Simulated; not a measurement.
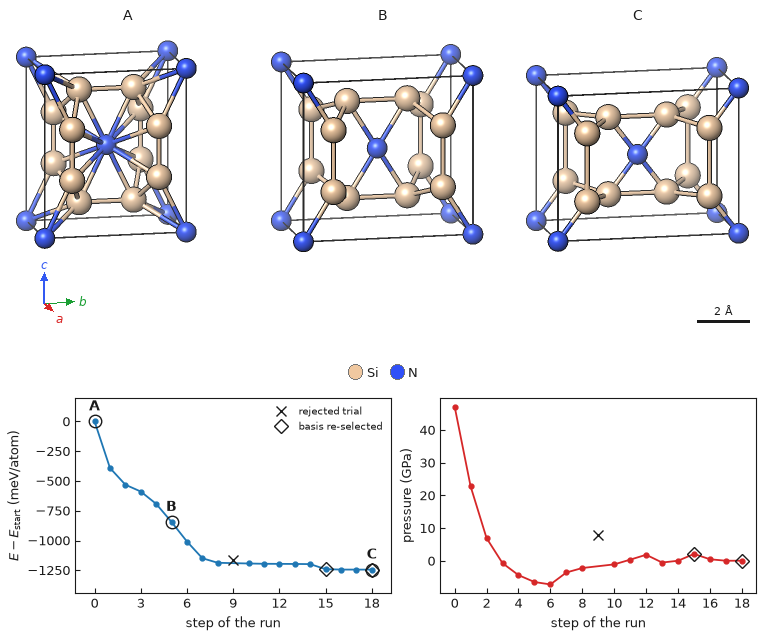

Frames of a relaxation of a crystal of Si₄N (a generated structure, set up in Immm) (coarse preliminary run), marked on the history of the run. A ball-and-stick model of the conventional cell (2 times the calculation's cell), seen slightly off an axis. Lengths and directions refer to the drawn axes.

These are results of DFT PBE, scalar-relativistic, plane waves, PAW, not measurements.

Input
```yaml
crystal:
  lattice:
    - [-1.70364469, 2.81688389, 3.25434869]
    - [1.70364469, -2.81688389, 3.25434869]
    - [1.70364469, 2.81688389, -3.25434869]
  atoms:
    - { symbol: Si, position: [0.1508, 0.34410001, 0.8067] }
    - { symbol: Si, position: [0.8492, 0.65589999, 0.1933] }
    - { symbol: Si, position: [0.46259999, 0.65589999, 0.8067] }
    - { symbol: Si, position: [0.53740001, 0.34410001, 0.1933] }
    - { symbol: "N", position: [0.0, 0.0, 0.0] }
basis:
  ecutwfc: 420
kpoints:
  mp_grid: { grid: [6, 6, 6] }
hamiltonian:
  xc: pbe
scf:
  occupations: { method: gaussian, width: 0.1 }
  lower_state_search: "off"
output:
  forces: true
  stress: true
  eigenvalues: true
relax:
  adjacent_minimum: "off"
  f_tol: 0.04
  max_steps: 70
  cell: { stress_tol: 0.4 }
```

Command:
```bash
dft run input.yaml --threads 1 --pin off --max-ram 2560MiB --backend cpu --events-out ev --progress --plain --runs-dir out
```

What happens along the run?

The largest moves relative to the cell, 0.51 Å, are those of Si1, Si2, Si3 and Si4. Si4 goes along [0 −1 −3]. N stays in place. The volume changes by +32.6 %, with a 3.407 → 3.988 Å (+17.0 %), b 5.634 → 7.194 Å (+27.7 %), c 6.509 → 5.777 Å (−11.2 %). Near-neighbour distances that change, for instance: Si1–Si3 4.479 → 3.067 Å, Si1–N5 2.630 → 3.424 Å, Si1–Si3 (another image) 2.029 → 2.710 Å, Si1–Si2 2.977 → 3.574 Å. Bond angles that change, for instance: Si2–Si1–Si3 123.9° → 94.3°, Si2–Si1–Si4 106.9° → 122.3°, Si2–Si1–Si2 101.9° → 114.6°. The space group stays Immm (No. 71). After 15 accepted moves (18 points after the start) the energy has fallen by 1245 meV per atom. The largest force component goes from 3.9 to 0.007 eV/Å. The pressure goes from 47.15 to 0.05 GPa. The line search rejected the trial step at point 9 of the run, counted from 0. At 2 points the geometry stayed and the basis and grid were re-selected for the new cell (energy shift of 42.4 meV per atom at most each time). Energy changes below include the shifts from bases selected anew. From step 0 to 5: Si atoms move most (0.27 Å), volume +39.0 %, energy −844 meV per atom. From step 5 to 18: Si atoms move most (0.26 Å), volume −4.6 %, energy −400 meV per atom.

Cost: the PBE cell relaxation behind this (5 atoms in its input) took 86 s (wall time) on one thread of Intel Xeon at 2.7 GHz, with a peak memory of 0.41 GiB. The host was shared, so the time is rough. The program was a development build.
